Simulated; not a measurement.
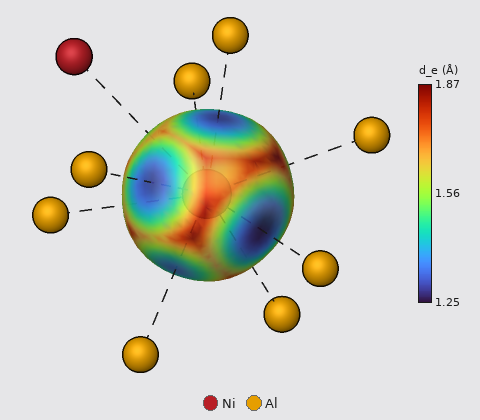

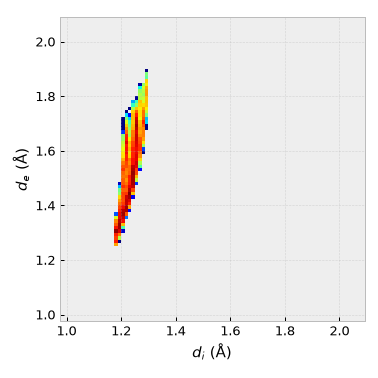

Hirshfeld surface computed for one Ni atom in Al3Ni2 (P4/mbm, No. 127), coloured by d_e. Dashed lines lead to the closest neighbours outside. The second picture is its fingerprint plot, coloured by area on a logarithmic scale (blue little, red much).

The surface is where the fragment's share of the procrystal density (the sum of the densities of spherically averaged neutral Hartree-Fock atoms) equals one half. d_i and d_e are the distances from the surface to the nearest nucleus inside and outside.

Origin of the cell: the end point of a relaxation with DFT PBE, scalar-relativistic, plane waves, PAW; the starting structure was generated, so it need not be a known form of this composition.

```cif
data_structure
_symmetry_space_group_name_H-M 'P 1'
_symmetry_Int_Tables_number 1
_cell_length_a 6.7322
_cell_length_b 6.7322
_cell_length_c 2.9368
_cell_angle_alpha 90.000
_cell_angle_beta 90.000
_cell_angle_gamma 90.000
_cell_volume 133.10
loop_
_atom_site_label
_atom_site_type_symbol
_atom_site_fract_x
_atom_site_fract_y
_atom_site_fract_z
_atom_site_occupancy
Al1 Al 0.00000 0.00000 0.00000 1
Al2 Al 0.50000 0.50000 0.00000 1
Al3 Al 0.15274 0.65274 0.50000 1
Al4 Al 0.34726 0.15274 0.50000 1
Al5 Al 0.84726 0.34726 0.50000 1
Al6 Al 0.65274 0.84726 0.50000 1
Ni1 Ni 0.35661 0.85661 0.00000 1
Ni2 Ni 0.14339 0.35661 0.00000 1
Ni3 Ni 0.64339 0.14339 0.00000 1
Ni4 Ni 0.85661 0.64339 0.00000 1
```

Question: What is the shortest distance from the fragment to an atom outside it?

Answer: Ni–Al, 2.43 Å.

Question: How is the surface shared among contacts (nearest atom inside ··· nearest atom outside)?

Answer: Ni···Al 93 %, Ni···Ni 7.3 %. The surface faces 9 neighbours with more than 2 % of its area each: 8 Al + 1 Ni.

Question: Give the size and shape of the surface.

Answer: It encloses about 7.9 Å³, has an area of about 19 Å² and a globularity of 1.00 (1 for a sphere).

Question: Where does the fingerprint reach closest to the origin?

Answer: The smallest d_i + d_e is about 2.4 Å, which belongs to the shortest contact, Ni···Al at 2.43 Å; d_e runs from 1.25 to 1.87 Å.

Time and hardware: the PBE cell relaxation behind this (10 atoms in its input) took 11 min of wall time on one thread (processor not recorded). Command: `dft run input.yaml --threads 1 --pin off --max-ram 2560MiB --backend cpu --events-out ev --progress --plain --runs-dir out`. The program was a development build.
